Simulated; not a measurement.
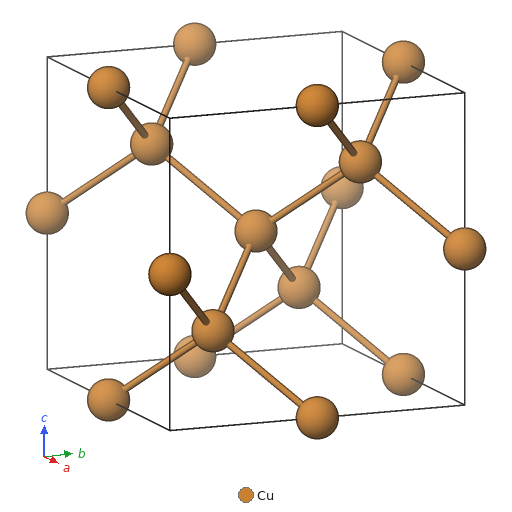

System: Cu, space group Fd-3m (No. 227). The picture shows the conventional cell.

Starting cell:
```xyz
2
Lattice="0.0000 2.7351 2.7351 2.7351 0.0000 2.7351 2.7351 2.7351 0.0000" Properties=species:S:1:pos:R:3 pbc="T T T"
Cu    0.6838    0.6838    0.6838
Cu    4.7864    4.7864    4.7864
```

Input of one of the runs behind the figure:
```
crystal:
  lattice:
    - [0.0, 2.6981284493, 2.6981284493]
    - [2.6981284493, 0.0, 2.6981284493]
    - [2.6981284493, 2.6981284493, 0.0]
  atoms:
    - { symbol: Cu, position: [0.125, 0.125, 0.125] }
    - { symbol: Cu, position: [0.875, 0.875, 0.875] }
hamiltonian:
  xc: blyp
  pseudopotentials:
    kind: paw
    paw:
      Cu: "pseudopotentials/Cu.paw"
basis:
  ecutwfc: 420
  fft_grid_basis: typed
kpoints:
  mp_grid: { grid: [11, 11, 11], shift: [0, 0, 0] }
magnetization:
  spin_polarized: false
scf:
  occupations: { method: fermi_dirac, width: 0.1 }
  lower_state_search: "off"
output:
  stress: true
  write_density: true
  write_potential: true
  elf: true
  volumetric_format: npy
```

Calculation: plane-wave DFT, scalar-relativistic PAW made under PBE with cores redone for the functional, no dispersion; the given relaxed cell is scaled uniformly, energy at zero smearing counts from the unscaled cell, pressure at the given Fermi-Dirac smearing is positive in compression. Level: BLYP, no spin polarisation.

```
       setting     value
   wave cutoff    420 eV
smearing width    0.1 eV
        k mesh  11×11×11
```

V(given) is 20.46 Å³/atom.

What does the calculation give for the energy change per atom and pressure against V/V(given)? The V/V(given) takes the values 0.88, 0.92, 0.96, 1.00, 1.04, 1.08, 1.12.

A third-order Birch–Murnaghan fit gives V0 = 20.47 Å³/atom, B0 = 43.9 GPa and B′ = 5.1. The energy change per atom is 52.61 meV at V/V(given) 0.88 and 31.99 meV at 1.12; the lowest computed point is at V/V(given) 1.00 (0.00 meV). The pressure falls from 7.81 GPa at V/V(given) 0.88 to −3.74 GPa at 1.12, and changes sign near 1.00.

```tsv
V/V(given)	energy change per atom (meV)	pressure (GPa)
0.88	52.61	7.81
0.92	21.43	4.56
0.96	4.96	2.01
1.00	0.00	0.02
1.04	4.08	-1.55
1.08	15.26	-2.78
1.12	31.99	-3.74
```

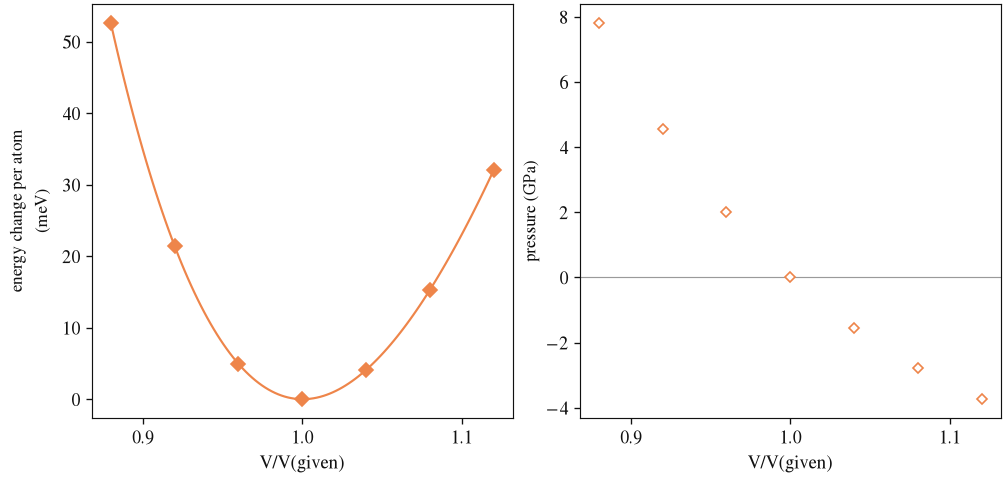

Cost: 7 timed runs behind this (BLYP equation of state; inputs of 2 atoms) needed 0.74 to 1.1 s of wall time each (median 0.98 s), on 2 threads of AMD EPYC 9R45 (Zen 5). The hosts were shared, and the program was a development build.
